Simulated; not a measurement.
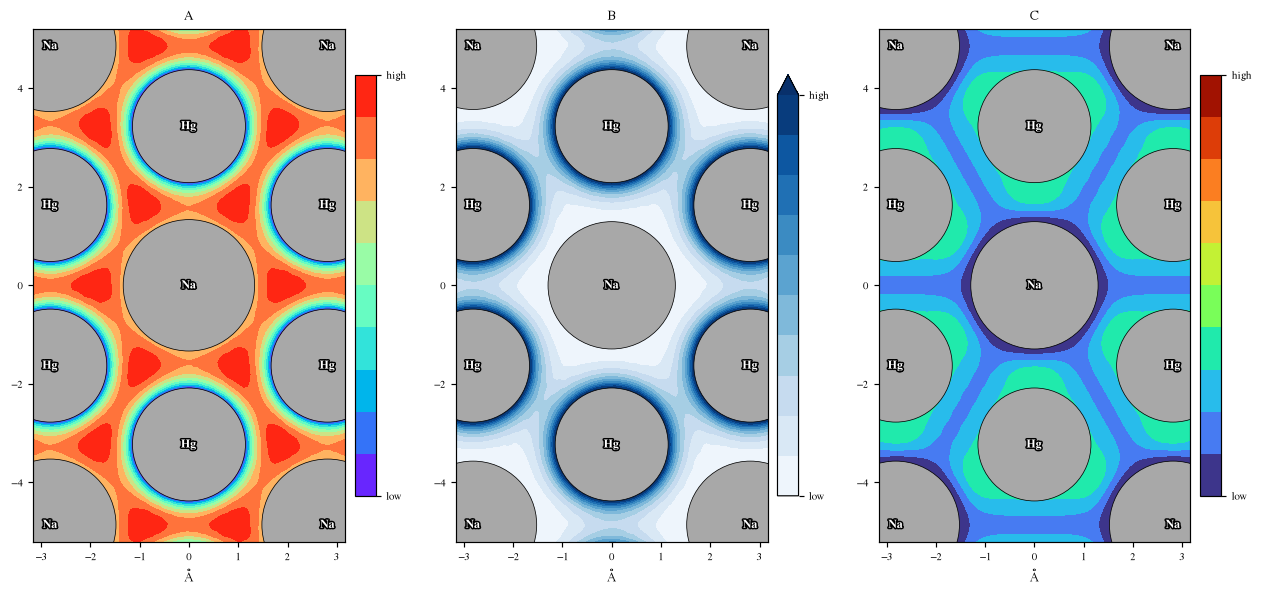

NaHg2: 3 fields on the (001) plane of the conventional cell, with unlabelled colour scales. Grey discs cover the atomic cores.

Space group Fddd; a generated structure, not necessarily the stable one.

Method: DFT PBE, scalar-relativistic, plane waves, PAW.

**Match the panels to the quantities (electron localisation function, electrostatic potential energy of an electron and valence pseudo-density).**

Panel A: electrostatic potential energy of an electron (low next to the atoms, rising into the space between them). Panel B: valence pseudo-density. Panel C: electron localisation function. From the grid: Na–Hg (3.25 Å): the density is about 0.09 e/Å³ at the midpoint, with its minimum of 0.05 e/Å³ about 1.2 Å from Na; the ELF is about 0.25 at the midpoint; no localised pair shows between them.

Cost: the PBE cell relaxation behind this (6 atoms in its input) took 4.8 min of wall time on one thread of Intel Xeon Platinum 8259CL (Skylake/Cascade Lake), with a peak memory of 0.91 GiB. The host was shared with other jobs. The program was a development build.
